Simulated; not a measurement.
System: Zn, space group P6/mmm (No. 191).

The given structure:
```
CELL_PARAMETERS angstrom
4.53809 0.00000 0.00000
-2.26904 3.93010 0.00000
0.00000 0.00000 2.71456
ATOMIC_POSITIONS crystal
Zn 0.00000 0.00000 0.00000
Zn 0.33333 0.66667 0.50000
Zn 0.66667 0.33333 0.50000
```

How it was computed, with an electronic-structure code: plane-wave DFT, scalar-relativistic PAW made under PBE with cores redone for the functional, no dispersion; the given relaxed cell is scaled uniformly, energy at zero smearing counts from the unscaled cell, pressure at the given Fermi-Dirac smearing is positive in compression. Level: revPBE, no spin polarisation.

| setting | value |
| --- | --- |
| wave cutoff | 420 eV |
| smearing width | 0.1 eV |
| k mesh | 9×9×13 |

V(given) is 16.14 Å³/atom.

What does the calculation give for the energy change per atom and pressure against V/V(given)? The V/V(given) takes the values 0.88, 0.92, 0.96, 1.00, 1.04, 1.08, 1.12.

A third-order Birch–Murnaghan fit gives V0 = 16.09 Å³/atom, B0 = 55.2 GPa and B′ = 5.8. The energy change per atom is 50.53 meV at V/V(given) 0.88 and 32.44 meV at 1.12; the lowest computed point is at V/V(given) 1.00 (0.00 meV). The pressure falls from 9.95 GPa at V/V(given) 0.88 to −4.56 GPa at 1.12, and changes sign near 1.00.

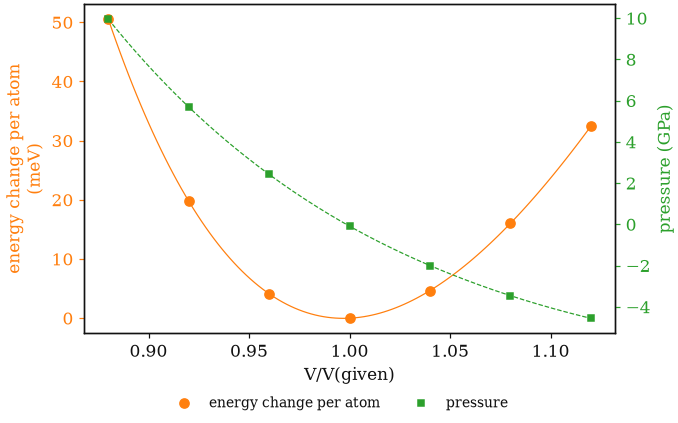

Timing: 7 timed runs behind this (revPBE equation of state; inputs of 3 atoms) needed 2.7 to 4.3 s of wall time each (median 3.6 s), on 2 threads of Arm Neoverse V1. Launch command: `dft run input.yaml --threads 2 --pin off --max-ram 5120MiB --backend cpu --events-out ev --progress --plain --runs-dir out`. The hosts were shared, so the times are rough. The program was a development build.
